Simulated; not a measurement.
**Pt: a failed or faulty run and its cure**

System: Pt (Pm-3m, 1 atom in the cell).
Method of run 1: DFT, LDA, plane waves, PAW.

Text and figures count atoms from 1; the logs count them from 0 in places.

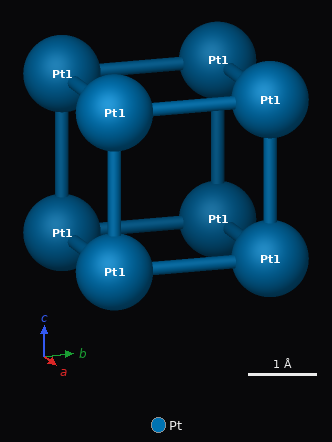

Fig. 1: The structure (ball-and-stick view of the cell of the calculation, seen slightly off an axis; atoms are numbered from 1 in the order of the input). An atom can appear more than once, as a periodic image.

**Input file, run 1**
```yaml
crystal:
  lattice:
    - [2.4346290923, 0.0, 0.0]
    - [0.0, 2.4346290923, 0.0]
    - [0.0, 0.0, 2.4346290923]
  atoms:
    - { symbol: Pt, position: [0.0, 0.0, 0.0] }
kpoints:
  mp_grid: { grid: [17, 17, 17] }
scf:
  occupations: { method: fermi_dirac, width: 0.3 }
  n_extra_bands: 0
  max_iter: 75
hamiltonian:
  xc: lda
  pseudopotentials: { kind: paw }
output:
  forces: true
  stress: true
  eigenvalues: true
  populations: true
```

Command:
```bash
dft run input.yaml --threads 1 --pin off --max-ram 2048MiB --backend cpu --events-out ev --progress --plain --runs-dir out
```

Hardware: 1 thread of Arm Neoverse V1, 112 GiB of memory available, shared host.

**Output (run 1)**
```
Error: inconsistent input (scf.n_extra_bands, scf.occupations.method): n_bands = 9 leaves no empty band above the 9 bands per channel that the deck's 18 electrons occupy, and the occupations search for the Fermi level (a smearing at a finite width, or tetrahedra): a level found among occupied bands alone can fill a metal as an insulator; raise scf.n_extra_bands until at least 10 bands are solved (omitted, it auto-derives to 13) (see scf.n_extra_bands in the input reference)
```

### Diagnose this run and give a change of the input that cures it.

A setting was made wrong on purpose: too few bands (`scf.n_extra_bands` and `scf.occupations`). Smearing needs empty bands above the Fermi level. The program refused the input: “inconsistent input (scf.n_extra_bands, scf.occupations.method): n_bands = 9 leaves no empty band above the 9 bands per channel that the deck's 18 electrons occupy, and the occupations search for the Fermi level (a smearing at a finite width, or tetrahedra): a level found among occupied bands alone can fill a metal as an insulator …”

A run of the same system that converges differs from this input as follows (lines with − go, lines with + come):
```diff
-  occupations: { method: fermi_dirac, width: 0.3 }
-  n_extra_bands: 0
-  max_iter: 75
+  occupations: { method: fermi_dirac, width: 0.1 }
```

**Output, shortened to warnings, some set-up lines, iterations and results (run 2)**
```
Basis set: ecut = 420 eV, 257 PW (Γ)
Symmetry: 48 space group operations
k-points: 165 of 4913
Initial density: superposition of atomic densities (neutral atoms: chi_scale 0, normalization atom), corrected by the library's trained network
[...]
SCF iter   1: F=—  HF=-12244.080829 eV  |F-HF|=—  |Δ(HF+E_count)|=         —  Δρ=8.95e-3  dr2=7.48e-3  ethr=1.77e-3  ⟨swp⟩=5.0  Hψ=12136  notcnv=0
SCF iter   2: F=—  HF=-12244.078575 eV  |F-HF|=—  |Δ(HF+E_count)|=   2.25e-3  Δρ=4.38e-3  dr2=1.65e-3  ethr=4.16e-5  ⟨swp⟩=1.1  Hψ=3505  notcnv=0
SCF iter   3: F=—  HF=-12244.078045 eV  |F-HF|=—  |Δ(HF+E_count)|=   5.30e-4  Δρ=4.08e-4  dr2=1.90e-5  ethr=9.17e-6  ⟨swp⟩=2.3  Hψ=2848  notcnv=0
SCF iter   4: F=—  HF=-12244.078041 eV  |F-HF|=—  |Δ(HF+E_count)|=   4.82e-6  Δρ=8.88e-5  dr2=8.83e-7  ethr=1.06e-7  ⟨swp⟩=2.1  Hψ=3023  notcnv=0
SCF iter   5: F=-12244.078041 eV  HF=-12244.078041 eV  |F-HF|=8.46e-10  |Δ(HF+E_count)|=   3.63e-8  Δρ=6.23e-6  dr2=2.85e-9  ethr=4.91e-9  ⟨swp⟩=2.7  Hψ=3531  notcnv=0
SCF iter   6: F=-12244.078041 eV  HF=-12244.078041 eV  |F-HF|=1.82e-12  |Δ(HF+E_count)|=   1.36e-9  Δρ=2.26e-7  dr2=2.39e-12  ethr=1.58e-11  ⟨swp⟩=1.5  Hψ=6581  notcnv=0
SCF 1 converged in 6 iterations: F = -12244.078041 eV  dr2 = 2.39e-12
SCF converged after 6 iterations
Free energy (F): -12244.078041 eV
Harris-Foulkes:  -12244.078041 eV  (|F-HF|=1.82e-12)
Internal energy: -12244.044796 eV  (E = F + TS)
E sigma→0 (E₀):  -12244.061419 eV
Entropy (-TS):   -0.033244 eV (-33.244 meV/atom)
Fermi energy:    24.450042 eV
--- Per-component energies (eV) ---
  E_band       = -118.239602
  E_kinetic    = 646.940010
  E_local      = -1507.891774  (includes V_loc(G=0)·N_el)
  E_nonlocal   = 208.001587
  E_hartree    = 569.355955
  E_xc         = -263.134707
  E_vxc        = -306.289649  (∫ρ·V_xc dr)
  E_paw        = -9179.220183  (= ΣΔE_a)
  E_vpaw       = -297.711928  (= ΣTr[D̂ρ^β])
  E_aug_tail   = 0.000178  (compensation charges beyond the density's cutoff)
  E_ewald      = -2718.559730
  E_core_change = 0.463869  (= ΣΔE_core)
  E_smearing   = -0.033244  (= −TS)
  E_closure    = 0.000000  (closes the sum)
  Σ components = -12244.078041   (vs F -12244.078041, Δ=0.00e0)
--- Forces (eV/Å), atoms counted from 1 ---
  atom   1  Pt     0.00000000     0.00000000     0.00000000
  max |Σ_I F_I| component: 9.86e-32 eV/Å
--- Stress (GPa, compression-positive) ---
       57.927200       0.000000       0.000000
        0.000000      57.927200       0.000000
        0.000000       0.000000      57.927200
  P = ⅓ Tr σ = 57.9272 GPa (579.272 kbar)
--- Löwdin populations: 1 site ---
  site symbol       q [e]
     0     Pt     17.8718
  spilling = 0.007124 (of n_electrons = 18.000000)
```

**The two runs side by side**

| quantity | run 1 | run 2 |
| --- | --- | --- |
| outcome | refused | converged |
| free energy per atom (eV) | – | −12244.0780 |
| pressure (GPa) | – | 57.93 |
| volume per atom (Å³) | – | 14.43 |
| largest force (eV/Å) | – | 0.000 |
| SCF iterations | – | 6 |
| irreducible k-points | – | 165 |
| plane waves at Γ | – | 257 |

Notes on run 2: Spin–orbit coupling is left out, which matters for Pt. The cell is under a pressure of 58 GPa at this level, so it is not at its volume of zero pressure.
